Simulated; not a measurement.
Run report: SnGe2, geometry relaxation (part 2 of 2)

The same run, continued: SnGe2 (P-3m1, 6 atoms in the cell); DFT, PBE, plane waves, PAW, no spin polarisation; cutoff 420 eV, 6×6×2 k-mesh, Fermi–Dirac smearing of 0.02 eV. The structure was built on a prototype by a generator.

Geometry of the input (Å; fractional positions):
```
4.1260  0.0000  0.0000
-2.0630  3.5732  0.0000
0.0000  0.0000  10.1067
Ge 0.3333  0.6667  0.7083
Ge 0.0000  0.0000  0.3750
Sn 0.6667  0.3333  0.0417
Ge 0.0000  0.0000  0.6250
Ge 0.6667  0.3333  0.2917
Sn 0.3333  0.6667  0.9583
```

```
basis re-selected at this cell: Δ(F+E_penalty+E_count) = -4.572e-3 eV, ΔP = +0.025 GPa vs the last step (what re-selecting the basis moved, of the pressure what is left beyond the Pulay correction that the steps carried, after the strain that the cell walked since its last selection, with what the two solves' SCF thresholds leave and, on support functions, any second-order correction that the steps lacked; it is no measure of the basis error at this ecutwfc). This SCF's stress stands 4.52e-2 GPa from its target on what of the cell is left free (relax.cell.stress_tol is 5.00e-2 GPa) and its largest allowed force component is 3.21e-3 eV/Å (relax.f_tol is 5.00e-3 eV/Å): within both
SCF converged after 10 iterations
Free energy (F): -29227.806428 eV
Harris-Foulkes:  -29227.806428 eV  (|F-HF|=8.37e-10)
Internal energy: -29227.803824 eV  (E = F + TS)
E sigma→0 (E₀):  -29227.805126 eV
Entropy (-TS):   -0.002604 eV (-0.434 meV/atom)
Fermi energy:    7.568806 eV
--- Per-component energies (eV) ---
  E_band       = -906.185795
  E_kinetic    = 815.392117
  E_local      = -12668.154592  (includes V_loc(G=0)·N_el)
  E_nonlocal   = 1605.527587
  E_hartree    = 5873.804689
  E_xc         = -1064.046804
  E_vxc        = -446.203203  (∫ρ·V_xc dr)
  E_paw        = -16351.400718  (= ΣΔE_a)
  E_vpaw       = -1960.358140  (= ΣTr[D̂ρ^β])
  E_aug_tail   = 0.001088  (compensation charges beyond the density's cutoff)
  E_ewald      = -7438.927192
  E_smearing   = -0.002604  (= −TS)
  E_closure    = 0.000000  (closes the sum)
  Σ components = -29227.806428   (vs F -29227.806428, Δ=0.00e0)
--- Forces (eV/Å), atoms counted from 1 ---
  atom   1  Ge     0.00000000    -0.00000000    -0.00321106
  atom   2  Ge     0.00000000    -0.00000000     0.00021524
  atom   3  Sn     0.00000000    -0.00000000    -0.00105848
  atom   4  Ge    -0.00000000     0.00000000    -0.00021524
  atom   5  Ge    -0.00000000     0.00000000     0.00321106
  atom   6  Sn    -0.00000000     0.00000000     0.00105848
  max |Σ_I F_I| component: 4.63e-18 eV/Å
--- Stress (GPa, compression-positive) ---
        0.045249      -0.000000       0.000000
       -0.000000       0.045249      -0.000000
        0.000000      -0.000000       0.023476
  P = ⅓ Tr σ = 0.0380 GPa (0.380 kbar)
--- Band table (eV; the first three rows and the last of 14) ---
  k-point 0: bands = ["-17.3047", "-17.3047", "-17.3007", "-17.3007", "-17.3002", "-17.2686", "-17.2686", "-17.2514", "-17.2514", "-17.2463", "-17.2370", "-17.1625", "-17.1625", "-17.1493", "-17.1493", "-17.1381", "-17.1381", "-17.1101", "-17.1101", "-17.1038", "-14.0717", "-14.0717", "-13.9094", "-13.9094", "-13.8657", "-13.7210", "-13.6273", "-13.6273", "-13.5286", "-13.5286", "-4.1977", "-3.1707", "-2.4937", "1.6017", "2.0097", "6.0160", "6.0914", "6.0914", "6.6341", "6.6341", "6.7015", "7.4783", "8.1119", "8.1119", "8.8263", "9.8331", "9.8331", "10.1922", "10.7762", "10.7762", "11.3480"]
  k-point 1: bands = ["-17.3047", "-17.3047", "-17.3007", "-17.3007", "-17.3002", "-17.2686", "-17.2686", "-17.2514", "-17.2514", "-17.2462", "-17.2370", "-17.1625", "-17.1625", "-17.1493", "-17.1493", "-17.1381", "-17.1381", "-17.1101", "-17.1101", "-17.1038", "-14.0717", "-14.0717", "-13.9094", "-13.9094", "-13.8657", "-13.7210", "-13.6273", "-13.6273", "-13.5286", "-13.5286", "-4.1251", "-3.4687", "-2.0933", "0.5466", "4.0852", "4.3071", "6.0573", "6.0573", "6.7345", "6.7345", "6.9013", "7.2189", "7.9283", "7.9283", "9.7261", "10.3248", "10.3248", "10.3765", "10.5149", "10.5149", "11.2256"]
  k-point 2: bands = ["-17.3185", "-17.3121", "-17.3062", "-17.3044", "-17.2965", "-17.2605", "-17.2586", "-17.2527", "-17.2427", "-17.2399", "-17.2281", "-17.1771", "-17.1748", "-17.1557", "-17.1503", "-17.1362", "-17.1286", "-17.1132", "-17.1070", "-17.0915", "-14.0702", "-14.0515", "-13.9067", "-13.8871", "-13.8505", "-13.7335", "-13.6465", "-13.6346", "-13.5508", "-13.5270", "-3.9471", "-2.9244", "-2.2205", "1.3558", "1.9194", "4.2028", "4.6506", "5.6035", "5.8937", "6.3488", "6.9090", "7.4796", "8.1059", "8.3719", "9.4549", "10.0570", "10.3035", "10.6492", "10.9962", "11.3415", "11.7133"]
  k-point 13: bands = ["-17.3366", "-17.3366", "-17.3309", "-17.2930", "-17.2930", "-17.2603", "-17.2313", "-17.2313", "-17.2175", "-17.2173", "-17.2058", "-17.2058", "-17.1907", "-17.1834", "-17.1834", "-17.1363", "-17.1363", "-17.0906", "-17.0906", "-17.0728", "-14.0688", "-13.9030", "-13.9030", "-13.8109", "-13.7918", "-13.7918", "-13.7247", "-13.6664", "-13.6664", "-13.5235", "-2.0185", "-1.4236", "-1.4236", "-0.0742", "0.6998", "0.6998", "3.8197", "3.8197", "4.4141", "5.0019", "5.0735", "5.0735", "9.8309", "9.8309", "10.1959", "10.3855", "10.8775", "10.8775", "12.1122", "12.3996", "12.3996"]
--- Relaxed structure (4 steps of the walk, 4 accepted, 1 SCFs on fresh bases) ---
  F+E_penalty+E_count = -29227.80642816 eV   max|allowed force component| = 3.211e-3 eV/Å   (the final SCF, on the basis selected at the relaxed cell)
  cell:  # Å, volume = 168.7465 Å³
    - [4.279041874132816, -7.994116283470333e-33, 3.197646513388133e-33]
    - [-2.139520937066408, 3.7057589668563935, 1.9516655479296998e-32]
    - [-3.9163011677845877e-33, 9.497030331877621e-32, 10.641703908960103]
  atoms:
    - { symbol: Ge, position: [0.3333333333333333, 0.6666666666666666, 0.6880441401143679] }
    - { symbol: Ge, position: [1.725447150779527e-33, 1.814586418200272e-33, 0.38189417750714094] }
    - { symbol: Sn, position: [0.6666666666666666, 0.3333333333333333, 0.05981774378890441] }
    - { symbol: Ge, position: [-4.105096254495698e-34, -1.8505188225210657e-33, 0.6181058224928592] }
    - { symbol: Ge, position: [0.6666666666666666, 0.3333333333333333, 0.31195585988563224] }
    - { symbol: Sn, position: [0.3333333333333333, 0.6666666666666666, 0.9401822562110956] }
```

**File v_z.tsv**
```
# z_ang	v_es[eV]	v_tot[eV]
# format = dft-planar-average/11
# xc	pbe
# density_cutoff_ev	1680
# datasets	Ge=:simpson_from_first_knot:soft	Sn=:simpson_from_first_knot:soft
# lattice	4.279041874	-0.000000000	0.000000000
# lattice	-2.139520937	3.705758967	0.000000000
# lattice	-0.000000000	0.000000000	10.641703909
# sites	6
# site	32	0.000000000	2.470505978	7.321962015
# site	32	0.000000000	0.000000000	4.064004762
# site	50	2.139520937	1.235252989	0.636562718
# site	32	-0.000000000	0.000000000	6.577699147
# site	32	2.139520937	1.235252989	3.319741894
# site	50	-0.000000000	2.470505978	10.005141191
0.000000	1.775752e0	-9.414953e0
0.147801	2.398517e0	-8.896016e0
0.295603	3.905892e0	-7.624591e0
0.443404	5.468045e0	-6.234031e0
0.591206	6.435737e0	-5.198484e0
0.739007	6.686411e0	-4.567677e0
0.886809	6.390389e0	-4.176118e0
1.034610	5.936766e0	-3.725332e0
1.182412	5.789476e0	-2.893696e0
1.330213	6.248616e0	-1.534754e0
1.478014	7.264552e0	1.775562e-1
1.625816	8.432564e0	1.781606e0
1.773617	9.283959e0	2.866212e0
1.921419	9.707308e0	3.398117e0
2.069220	9.801435e0	3.491934e0
2.217022	9.577671e0	3.139276e0
2.364823	8.987208e0	2.260940e0
2.512625	7.912914e0	7.308832e-1
2.660426	6.497205e0	-1.276292e0
2.808227	5.026565e0	-3.463734e0
2.956029	3.607118e0	-5.628002e0
3.103830	2.240159e0	-7.656523e0
3.251632	8.803536e-1	-9.554451e0
3.399433	-3.001644e-1	-1.112970e1
3.547235	-1.028405e0	-1.213756e1
3.695036	-1.259042e0	-1.247569e1
3.842838	-1.022599e0	-1.211554e1
3.990639	-2.849226e-1	-1.108599e1
4.138440	9.013057e-1	-9.492990e0
4.286242	2.259554e0	-7.585380e0
4.434043	3.630088e0	-5.546465e0
4.581845	5.059688e0	-3.373547e0
4.729646	6.539960e0	-1.196420e0
4.877448	7.953789e0	7.690099e-1
5.025249	9.005259e0	2.224121e0
5.173051	9.561656e0	3.023197e0
5.320852	9.734736e0	3.278259e0
5.468653	9.561656e0	3.023197e0
5.616455	9.005259e0	2.224121e0
5.764256	7.953789e0	7.690099e-1
5.912058	6.539960e0	-1.196420e0
6.059859	5.059688e0	-3.373547e0
6.207661	3.630088e0	-5.546465e0
6.355462	2.259554e0	-7.585380e0
6.503263	9.013057e-1	-9.492990e0
6.651065	-2.849226e-1	-1.108599e1
6.798866	-1.022599e0	-1.211554e1
6.946668	-1.259042e0	-1.247569e1
7.094469	-1.028405e0	-1.213756e1
7.242271	-3.001644e-1	-1.112970e1
7.390072	8.803536e-1	-9.554451e0
7.537874	2.240159e0	-7.656523e0
7.685675	3.607118e0	-5.628002e0
7.833476	5.026565e0	-3.463734e0
7.981278	6.497205e0	-1.276292e0
8.129079	7.912914e0	7.308832e-1
8.276881	8.987208e0	2.260940e0
8.424682	9.577671e0	3.139276e0
8.572484	9.801435e0	3.491934e0
8.720285	9.707308e0	3.398117e0
8.868087	9.283959e0	2.866212e0
9.015888	8.432564e0	1.781606e0
9.163689	7.264552e0	1.775562e-1
9.311491	6.248616e0	-1.534754e0
9.459292	5.789476e0	-2.893696e0
9.607094	5.936766e0	-3.725332e0
9.754895	6.390389e0	-4.176118e0
9.902697	6.686411e0	-4.567677e0
10.050498	6.435737e0	-5.198484e0
10.198300	5.468045e0	-6.234031e0
10.346101	3.905892e0	-7.624591e0
10.493902	2.398517e0	-8.896016e0
```

**Trajectory as extended XYZ (Å, eV, eV/Å), 5 frames, from step=1 to step=5**
```
6
Lattice="4.1260 0.0000 0.0000 -2.0630 3.5732 0.0000 0.0000 0.0000 10.1067" Properties=species:S:1:pos:R:3:forces:R:3 step=1 energy=-29226.67432 pressure_GPa=10.28
Ge    0.0000    2.3822    7.1589    0.0000   0.0000  -1.3992
Ge    0.0000    0.0000    3.7900    0.0000   0.0000   0.0704
Sn    2.0630    1.1911    0.4211    0.0000   0.0000   1.6993
Ge    0.0000    0.0000    6.3167    0.0000   0.0000  -0.0704
Ge    2.0630    1.1911    2.9478    0.0000   0.0000   1.3992
Sn    0.0000    2.3822    9.6856    0.0000   0.0000  -1.6993
6
Lattice="4.2810 0.0000 0.0000 -2.1405 3.7075 0.0000 0.0000 0.0000 10.3780" Properties=species:S:1:pos:R:3:forces:R:3 step=2 energy=-29227.75866 pressure_GPa=1.36
Ge    0.0000    2.4716    7.1508    0.0000   0.0000  -0.1592
Ge    0.0000    0.0000    3.9237    0.0000   0.0000   0.2933
Sn    2.1405    1.2358    0.6022    0.0000   0.0000  -0.0757
Ge    0.0000    0.0000    6.4542    0.0000   0.0000  -0.2933
Ge    2.1405    1.2358    3.2272    0.0000   0.0000   0.1592
Sn    0.0000    2.4716    9.7758    0.0000   0.0000   0.0757
6
Lattice="4.2768 0.0000 0.0000 -2.1384 3.7038 0.0000 0.0000 0.0000 10.6042" Properties=species:S:1:pos:R:3:forces:R:3 step=3 energy=-29227.80071 pressure_GPa=0.22
Ge    0.0000    2.4692    7.2930    0.0000   0.0000   0.0176
Ge    0.0000    0.0000    4.0430    0.0000   0.0000   0.0831
Sn    2.1384    1.2346    0.6353    0.0000   0.0000  -0.0227
Ge    0.0000    0.0000    6.5612    0.0000   0.0000  -0.0831
Ge    2.1384    1.2346    3.3112    0.0000   0.0000  -0.0176
Sn    0.0000    2.4692    9.9689    0.0000   0.0000   0.0227
6
Lattice="4.2790 0.0000 0.0000 -2.1395 3.7058 0.0000 0.0000 0.0000 10.6417" Properties=species:S:1:pos:R:3:forces:R:3 step=4 energy=-29227.80186 pressure_GPa=0.01
Ge    0.0000    2.4705    7.3220    0.0000   0.0000  -0.0039
Ge    0.0000    0.0000    4.0640    0.0000   0.0000   0.0000
Sn    2.1395    1.2353    0.6366    0.0000   0.0000  -0.0009
Ge    0.0000    0.0000    6.5777    0.0000   0.0000   0.0000
Ge    2.1395    1.2353    3.3197    0.0000   0.0000   0.0039
Sn    0.0000    2.4705   10.0051    0.0000   0.0000   0.0009
6
Lattice="4.2790 0.0000 0.0000 -2.1395 3.7058 0.0000 0.0000 0.0000 10.6417" Properties=species:S:1:pos:R:3:forces:R:3 step=5 energy=-29227.80643 pressure_GPa=0.04
Ge    0.0000    2.4705    7.3220    0.0000   0.0000  -0.0032
Ge    0.0000    0.0000    4.0640    0.0000   0.0000   0.0002
Sn    2.1395    1.2353    0.6366    0.0000   0.0000  -0.0011
Ge    0.0000    0.0000    6.5777    0.0000   0.0000  -0.0002
Ge    2.1395    1.2353    3.3197    0.0000   0.0000   0.0032
Sn    0.0000    2.4705   10.0051    0.0000   0.0000   0.0011
```

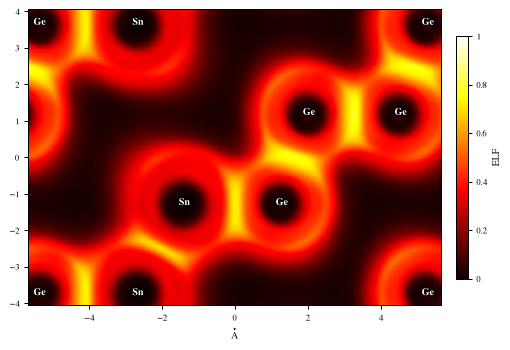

ELF on the (110) plane of the conventional cell. Sn–Ge (2.68 Å): the ELF peaks at about 0.70 between the atoms. Sn–Sn (2.78 Å): the ELF peaks at about 0.65 between the atoms. The plotted fields are those of the smooth pseudo-waves, so they aren't physical inside the PAW spheres.

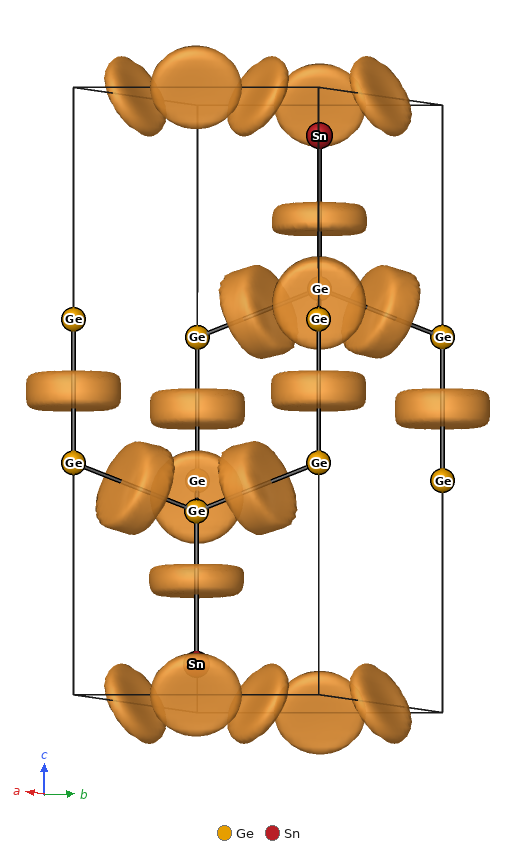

Isosurface of the electron localisation function at 0.55 (orange), seen at an oblique angle. Only the valence region is drawn (cores and ρ < 0.01 e/Å³ removed). Sticks mark near contacts. The outline is the cell set on symmetry axes. Values along some short contacts: Ge–Ge (2.51 Å): the ELF peaks at about 0.75 between the atoms, which marks localised, shared-pair bonding. Sn–Ge (2.68 Å): the ELF peaks at about 0.70 between the atoms.

The PBE relaxation behind this (6 atoms in its input) needed 11 s (wall time) on 4 threads of Arm Neoverse V1, with a peak memory of 0.59 GiB. Command: `dft run input.yaml --threads 4 --pin off --max-ram 6451MiB --backend cpu --events-out ev --progress --plain --runs-dir out`. The host was shared, so the time is rough. The program was a development build.
